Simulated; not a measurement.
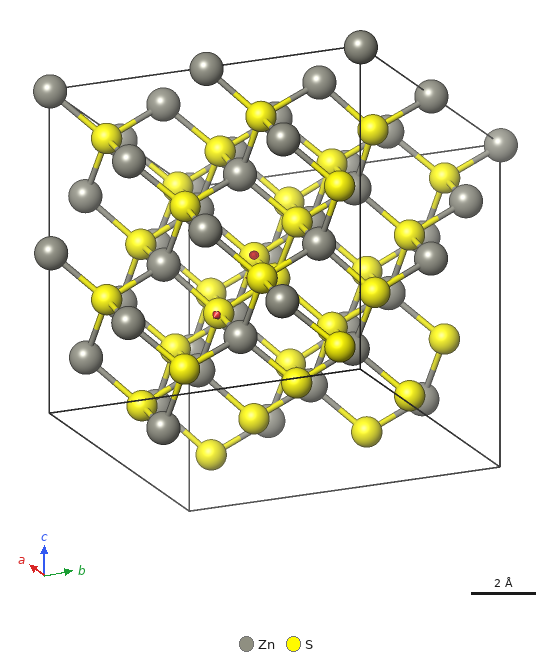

A relaxation of a defect cell of composition Zn31S33 (cell charge −1). The starting structure is drawn; red arrows show the displacements, at their true length.

Style: ball-and-stick. Shown: the cell of the calculation (origin shifted), from a free direction.

These are results of DFT, PBEsol, PAW, plane waves, not measurements. (plane-wave cutoff 420 eV; k-point mesh 1 × 1 × 1; mesh shifted by (0.25, 0.25, 0.25); collinear spin; atoms relaxed in a fixed cell; force threshold 0.03 eV/Å; at most 80 steps)

**Atoms of which element are displaced furthest, and by how much?**

Sulfur: up to 1.00 Å, against 0.18 Å for zinc.

**What happened in the run?**

The largest move is that of an S atom, 1.00 Å roughly along −b. Largest moves by element: S 1.00 Å, Zn 0.18 Å. The lattice vectors keep their values. Near-neighbour distances that change, for instance: S–S 2.381 → 3.142 Å, S–S 2.298 → 2.843 Å, S–Zn 2.344 → 2.246 Å, S–Zn 2.393 → 2.308 Å. Near contacts open, among them: S–S (2.38 → 3.14 Å). Bond angles that change, for instance: S–S–S 110.8° → 156.7°, Zn–S–S 108.1° → 84.3°, Zn–S–S 106.9° → 84.5°. Over 11 geometry steps the energy falls by 3.198 eV per cell of the calculation. The largest force component goes from 1.7 to 0.022 eV/Å. The program noted that the starting moments weren't kept. The run took 22 s on 1 × NVIDIA GB300 Max-Q with 8 threads of Arm Neoverse-V2, peak memory 2 GiB.

Limits of the set-up: the cell is charged, on a uniform background, and energies carry no finite-size correction.
